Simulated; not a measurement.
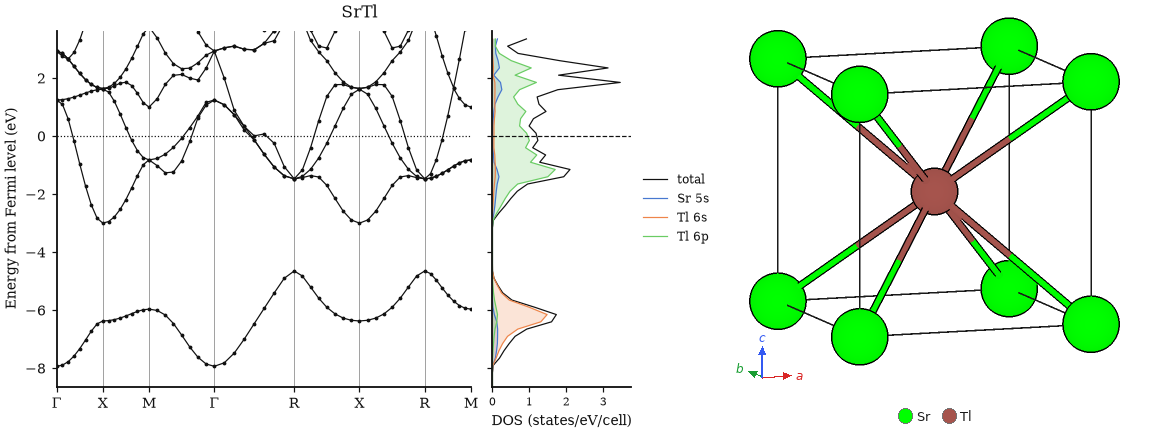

Band structure and density of states, beside the structure. Energies are counted from the Fermi level. The path runs straight from each named point to the next. The partial curves are projected on Löwdin-orthogonalised atomic shells; they sum to less than the total at higher energies, where shells without a projector contribute.

The input:

```
crystal:
  lattice:
    - [4.01128, 0.0, 0.0]
    - [0.0, 4.01128, 0.0]
    - [0.0, 0.0, 4.01128]
  atoms:
    - { symbol: Sr, position: [0.0, 0.0, 0.0] }
    - { symbol: Tl, position: [0.5, 0.5, 0.5] }
  symmetry: { tolerance: 0.0003 }
kpoints:
  mp_grid: { grid: [8, 8, 8], shift: [0, 0, 0] }
  band_path:
    path:
      - [0.0, 0.0, 0.0]
      - [0.0, 0.5, 0.0]
      - [0.5, 0.5, 0.0]
      - [0.0, 0.0, 0.0]
      - [0.5, 0.5, 0.5]
      - [0.0, 0.5, 0.0]
      - [0.5, 0.5, 0.5]
      - [0.5, 0.5, 0.0]
    npoints: 8
magnetization:
  spin_polarized: false
scf:
  occupations: { method: fermi_dirac }
  lower_state_search: "off"
  max_iter: 200
hamiltonian:
  pseudopotentials: { kind: paw }
  xc: pbe
basis:
  ecutwfc: 420
  fft_grid_basis: typed
output:
  forces: true
  stress: true
  eigenvalues: true
  bader: true
  populations: true
  elf: true
  write_potential: true
  volumetric_format: npy
  dos:
    e_range: [-12, 8]
    de: 0.05
    projected: { site_lists: { Sr: [Sr], Tl: [Tl] } }
checkpoint:
  read: saved_state
```

Question: Is there a gap at the Fermi level?

Answer: A metal: 3 bands cross the Fermi level along this path.

Question: Which levels at X lie nearest to the Fermi level?

Answer: At X the nearest levels lie 3.00 eV below and 1.62 eV above the Fermi level.

Question: Which states dominate at the Fermi level?

Answer: By projected weight, the states within 0.3 eV of the Fermi level are Tl 6p almost alone.

Question: On which lines of the path do bands cross the Fermi level?

Answer: Bands cross the Fermi level on every line of the path.

The structure was built from a prototype or by substitution, so it need not be a known phase. Spin-orbit coupling is left out, which matters for Tl.

Time and hardware: the run behind this (2 atoms in its input) needed 11 s on one thread (processor not recorded). The program was a development build.
